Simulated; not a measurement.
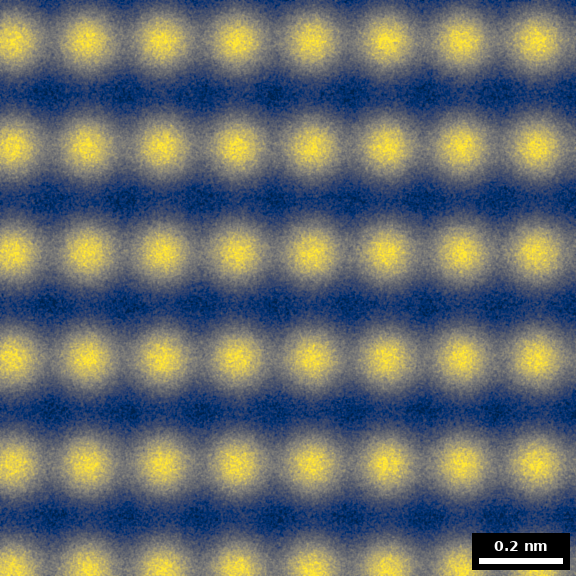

Z-contrast image of a crystal. Simulation: incoherent imaging, intensity Z^1.8 per atom, probe width 1.22 Å, thin sample. The probe carries 25 % of its weight in a tail 2.5 times as wide. The display is stretched by a gamma of 0.8; percentages refer to the linear signal. Shot noise was added.

Q: What two-dimensional lattice does the image show, and how large is its cell?

A: The pattern repeats on a rectangular net of 1.8 × 2.6 Å.

Q: Which plane group does this projection have?

A: p2mm: mirror lines in two perpendicular directions, with twofold points where they cross.

Q: How many columns does the smallest repeating cell hold, and how many levels of brightness?

A: 1 column in the primitive cell of 4.7 Å², all of one brightness.

The crystal is Ir (Pm-3m, No. 221) seen along [110]. Structure: the input geometry of a calculation; the starting structure was generated, so it need not be a known form of this composition.

Timing: a run of the calculation behind this needed 5.5 s on 2 threads of Arm Neoverse V1, with a peak memory of 0.34 GiB. The host was shared, so the time is rough. The program was a development build.
